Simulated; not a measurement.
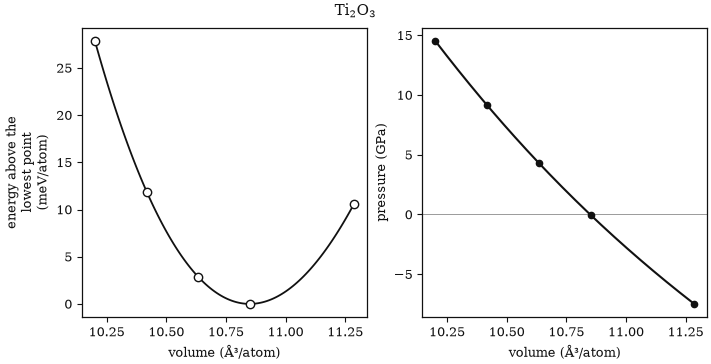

The picture above shows the energy above the lowest point and pressure against volume for Ti₂O₃, space group Pn-3m (No. 224) (one of a set of cubic test structures, which need not be the stable phase).

How it was computed, with a development build: equation of state of a cubic crystal from periodic Kohn-Sham density functional theory without spin, third-order Birch-Murnaghan fit to the free energies; pressure corrected for the finite basis. Level: PBE.

structure type cubic X2O3; atoms in cell 10; space group number 224; lattice centring simple cubic; k mesh 12×12×12; occupation method Fermi–Dirac; occupation width 0.06123 eV; wave cutoff 700 eV; datasets soft-1 PAW; density tolerance 1e−09 eV; bands 52; density cutoff ratio 4; search for lower states default.

Give the fitted equation-of-state parameters.

A third-order Birch–Murnaghan fit gives V0 = 10.85 Å³/atom, B0 = 206 GPa and B′ = 4.3.

How does the pressure vary with volume?

It falls from 14.5 GPa at volume 10.20 Å³/atom to −7.5 GPa at 11.29 Å³/atom, and changes sign near 10.85 Å³/atom.

Caveats: cubic model structure, not the ambient form; modest k-mesh, values are not fully converged in k.

The computed values:

```json
{"volume (Å³/atom)": "10.20", "energy above the lowest point (meV/atom)": "27.9", "pressure (GPa)": "14.5"}
{"volume (Å³/atom)": "10.42", "energy above the lowest point (meV/atom)": "11.9", "pressure (GPa)": "9.1"}
{"volume (Å³/atom)": "10.63", "energy above the lowest point (meV/atom)": "2.8", "pressure (GPa)": "4.3"}
{"volume (Å³/atom)": "10.85", "energy above the lowest point (meV/atom)": "0.0", "pressure (GPa)": "0.0"}
{"volume (Å³/atom)": "11.29", "energy above the lowest point (meV/atom)": "10.6", "pressure (GPa)": "-7.5"}
```
